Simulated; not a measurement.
```xyz
6
Lattice="3.0197 0.0000 0.0000 -1.5099 2.6152 0.0000 0.0000 0.0000 10.0847" Properties=species:S:1:pos:R:3 pbc="T T T"
Mg    0.0000    1.7435    3.0158
Mg    1.5099    0.8717    8.0582
H     0.0000    1.7435    7.1261
H     1.5099    0.8717    2.0838
H     0.0000    0.0000    8.9889
H     0.0000    0.0000    3.9465
```

Space group P6₃mc; a structure from a database of computed crystals, not necessarily the ambient phase; a generated structure, not necessarily the stable one.

Theory: DFT PBE, scalar-relativistic, plane waves, PAW.

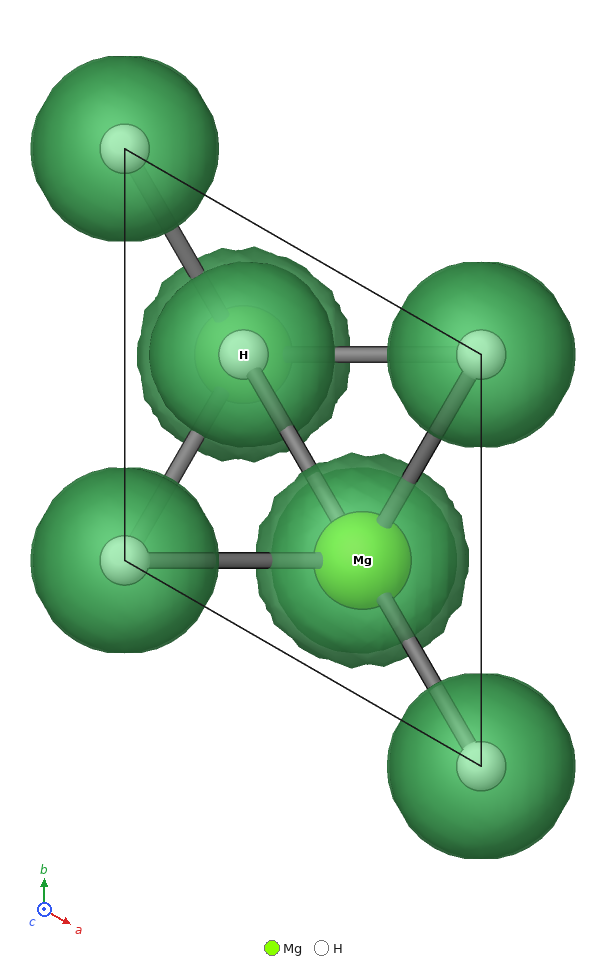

MgH₂. Isosurface of the valence pseudo-density at 0.3 e/Å³ (green), seen along the c axis. Sticks mark near contacts.

How is the density connected at this value?

At this value the density breaks into separate islands; it holds about 75 % of the electrons treated as valence (semicore included). It bridges none of the near contacts. It is pinched off along the shortest Mg–H (1.98 Å) contacts. On the grid the lowest density along these lines, outside the cores, is 0.2 e/Å³ (Mg–H, 1.98 Å).

Timing: the PBE single point behind this (6 atoms in its input) needed 76 s of wall time on one thread of Arm Neoverse V1, with a peak memory of 0.43 GiB. The command was `dft run input.yaml --threads 1 --pin off --max-ram 2560MiB --backend cpu --events-out ev --progress --plain --runs-dir out`. The host was shared, and the program was a development build.
